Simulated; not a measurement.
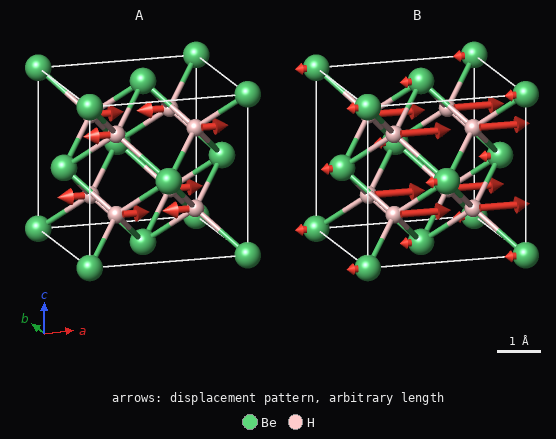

Modes of a crystal of BeH2 (a generated structure) at a fixed volume, space group Fm-3m (No. 225), at the zone centre (one member of each degenerate set). The red arrows give the relative displacements of the atoms. Style: ball-and-stick. Shown: the conventional cell (4 times the calculation's cell), slightly off an axis. Lengths and directions refer to the drawn axes.

Method: DFT LDA, scalar-relativistic, plane waves, PAW.

The frequencies depend somewhat on the k-mesh and the smearing.

**Give the symmetry species and the selection rules of each.**

A is T₂g, Raman-active by symmetry (1210 cm⁻¹). B is T₁u, infrared-active by symmetry (448 cm⁻¹). The crystal has a centre of inversion, so no mode is both. In a metal the free carriers screen the infrared response.

The LDA phonon run behind this took 17 s (wall time) on one thread of Arm Neoverse N1, with a peak memory of 0.39 GiB. The host was shared with other jobs. The program was a development build.
